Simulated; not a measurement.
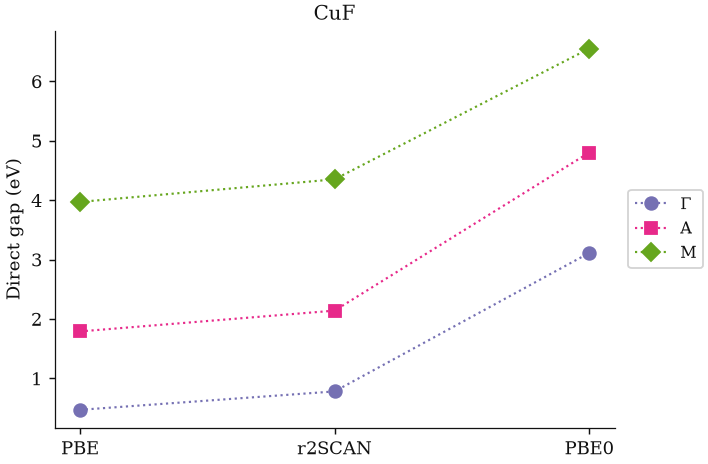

Direct gap at each named k point, by several methods on one cell of CuF (wurtzite type before relaxing), space group P6_3mc (No. 186), 4 atoms in the cell, relaxed with r2SCAN; a = 2.790 Å, c = 6.721 Å (hexagonal axes). All runs are without spin-orbit coupling and carry no moments. The cell is at 6 GPa in PBE. The smallest gap is indirect or lies off these points.

```csv
method,program,Γ (eV),A (eV),M (eV)
PBE,unnamed code,0.47,1.79,3.97
r2SCAN,unnamed code,0.78,2.14,4.35
PBE0,unnamed code,3.11,4.80,6.55
```

Q: One method is left out: HSE06. Predict its row. It was run as: HSE06, built-in PAW set, 9×9×4 k mesh, 420 eV cutoff, Fermi-Dirac smearing of 0.02 eV.

A: HSE06 screens off the long-range part of PBE0's exact exchange, so it lies between PBE and PBE0, here 0.77 eV under PBE0 at Γ. HSE06 gives 2.34 eV at Γ, 4.01 eV at A and 5.80 eV at M, which is +1.87 eV from PBE at Γ.

Q: Does HSE06 open these direct gaps by one amount over PBE?

A: The shifts are +1.87 eV at Γ, +2.22 eV at A and +1.83 eV at M, and at points that aren't plotted +1.92 eV (K), +1.94 eV (H) and +1.81 eV (L): over the named points that both runs hold, a spread of 0.41 eV on a mean of 1.93 eV, so one shift describes them only roughly.

Q: How do the methods rank at Γ?

A: From low to high: PBE 0.47, r2SCAN 0.78, HSE06 2.34, PBE0 3.11 eV.

Settings. PBE: built-in PAW set, 12×12×4 k mesh, 420 eV cutoff, Fermi-Dirac smearing of 0.02 eV. r2SCAN: built-in PAW set, 12×12×4 k mesh, 500 eV cutoff, Fermi-Dirac smearing of 0.02 eV. PBE0: built-in PAW set, 9×9×4 k mesh, 420 eV cutoff, fixed occupations.

These are four of the 5 methods that were run on this cell. The cell was built by a generator and needn't be a form met in nature. r2SCAN, HSE06 and PBE0: the PAW data sets were made with another functional. LDA, GGA and most meta-GGA functionals understate gaps. Over all k points computed the smallest gap is 0.13 eV in PBE, 0.36 eV in r2SCAN, 1.63 eV in HSE06 and 2.39 eV in PBE0, from the valence top at (0, 0.417, 0) in reduced coordinates to the conduction bottom at Γ, and a mesh with an odd division can miss a smaller one.

Wall time of the runs with 4 atoms in the input: PBE band structure, 8.2 s; r2SCAN single point, 12 s; HSE06 single point, 2.9 min; PBE0 single point, 3 min. They ran on 2 threads of Arm Neoverse V1. Launch command: `dft run input.yaml --threads 2 --pin off --max-ram 2211MiB --backend cpu --events-out ev --progress --plain --runs-dir out`. Each time covers all that its run computed. The hosts were shared, and the program was a development build.
